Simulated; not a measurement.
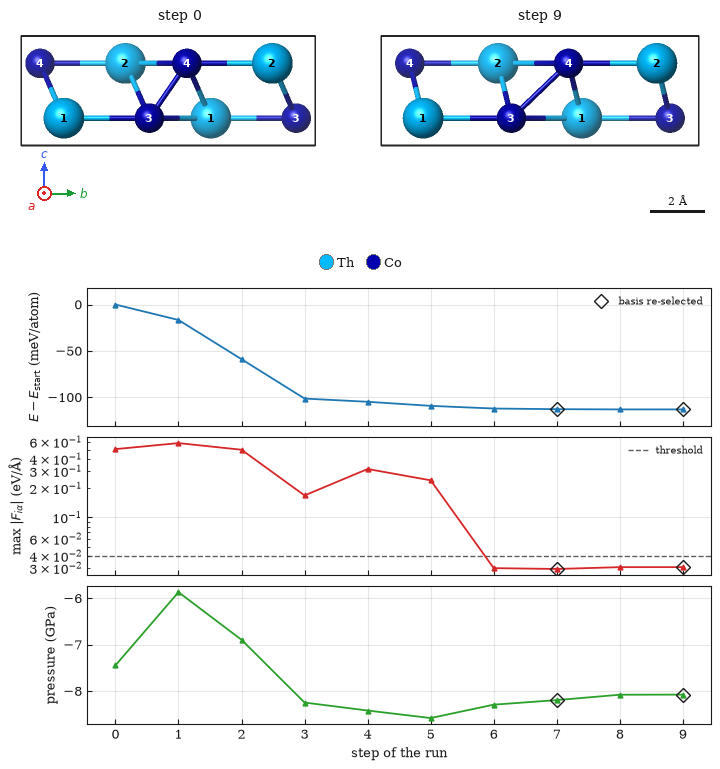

First and last geometry of a relaxation of solid ThCo (built on the CrB type) (coarse preliminary run), with the history of the run. A ball-and-stick model of the conventional cell (2 times the calculation's cell), seen along the a axis. Lengths and directions refer to the drawn axes.

All numbers below come from DFT PBE, scalar-relativistic, plane waves, PAW. (plane-wave cutoff 420 eV; k-point mesh 6 × 6 × 6; occupations gaussian; smearing width 0.05 eV; collinear spin; cell relaxed at fixed volume; force threshold 0.04 eV/Å; at most 40 steps)

Question: Read the history and describe the run.

Answer: It converged. The largest moves relative to the cell, 0.31 Å, are those of Co3 and Co4. Co4 goes along +b. By element the largest moves are Co 0.31 Å, Th 0.16 Å. The drawn cell changes at constant volume: a 4.125 → 3.817 Å (−7.5 %), b 10.902 → 11.781 Å (+8.1 %), c 4.065 → 4.066 Å (0.0 %). Some distances before and after: Co3–Co4 2.465 → 2.939 Å, Th1–Co4 3.028 → 2.831 Å, Th1–Co3 3.075 → 3.237 Å, Th1–Co3 (another image) 3.170 → 3.276 Å. The space group stays Cmcm (No. 63). Over 7 accepted moves (9 points after the start) the energy falls by 113 meV per atom. The largest force component goes from 0.51 to 0.031 eV/Å. The pressure goes from −7.45 to −8.08 GPa. At 2 points the geometry stayed and the basis and grid were re-selected for the new cell (energy shift of 0.7 meV per atom at most each time). The program noted that the starting moments weren't kept. Cost: 84 s on 4 threads of Arm Neoverse V2, with other jobs on the host, peak memory 0.63 GiB.
